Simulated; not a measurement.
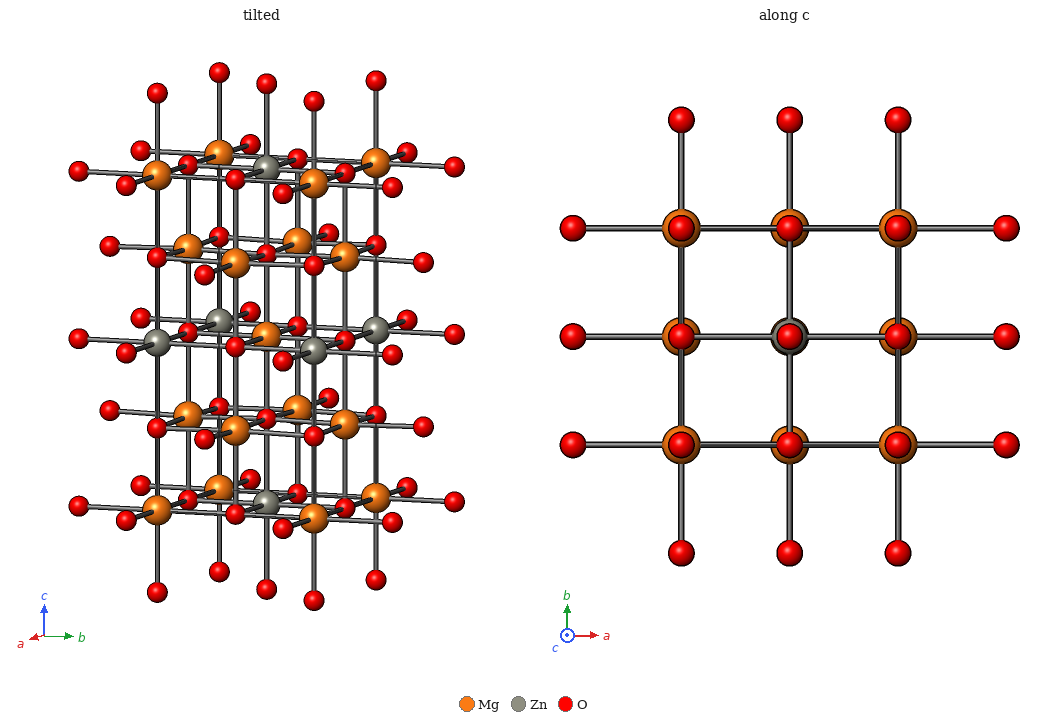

We look at a ball-and-stick model of the crystal slightly off an axis and along the c axis. One conventional unit cell is framed, with atoms on its boundary repeated. Some atoms of the next cells are drawn as well. Cell: a = 4.27 Å, b = 4.27 Å, c = 8.56 Å, α = 90.00°, β = 90.00°, γ = 90.00°.

Origin of the cell: a structure type filled with these elements by a generator (whether the compound takes this form wasn't checked). Earlier steps of the study may have refined or changed the cell and positions. It was the input of a calculation with the program.

**What is this?**

It has the composition Mg3ZnO4. The space group is I4/mmm (No. 139); the lattice is body-centred tetragonal. Atoms per cell: 16 (6 Mg, 2 Zn, 8 O). Mg bonds to six O in an octahedral arrangement at about 2.1 Å. Zn is surrounded by six O in an octahedral arrangement at about 2.1 Å. O takes two kinds of site: 4e with five Mg and one Zn in an octahedral arrangement (about 2.1 Å to Mg, 2.2 Å to Zn); 4c with four Mg and two Zn in an octahedral arrangement (about 2.1 Å to Mg, 2.1 Å to Zn). The bonds build a three-dimensional framework.

The numbers come from DFT PBE, scalar-relativistic, plane waves, PAW, using wavefunction cutoff 420 eV, k-points about 0.21 Å⁻¹ apart, Gaussian smearing of 0.02 eV, no spin polarisation.

**Predict the gap.**

A semiconductor at this level, with a gap of 2.37 eV, indirect.

**How charged are the atoms, by the Bader scheme?**

Mg +1.72 e; Zn +1.22 e; O -1.64 to -1.55 e.

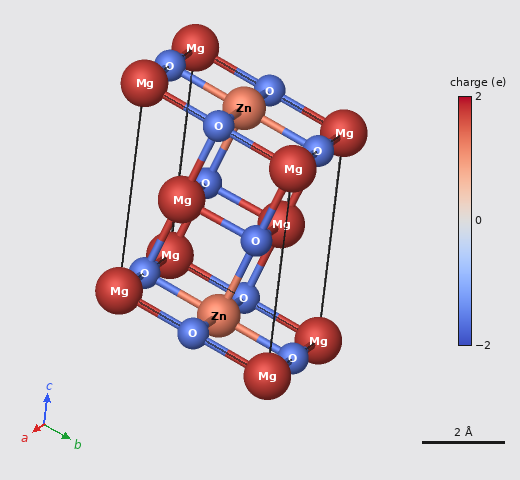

The atoms coloured by those charges. The run's cell of 8 atoms is drawn in a reduced setting, so axes and origin can differ from the first picture.

**Is the structure in equilibrium?**

Yes. All forces vanish to within 0.01 eV/Å. The pressure is 0.0 GPa, close to zero.

Time and hardware: the PBE single point behind this (8 atoms in its input) took 72 s (wall time) on one thread of Intel Xeon 6975P-C (Granite Rapids), with a peak memory of 0.88 GiB. Command: `dft run input.yaml --threads 1 --pin off --max-ram 2560MiB --backend cpu --events-out ev --progress --plain --runs-dir out`. The host was shared, and the program was a development build.
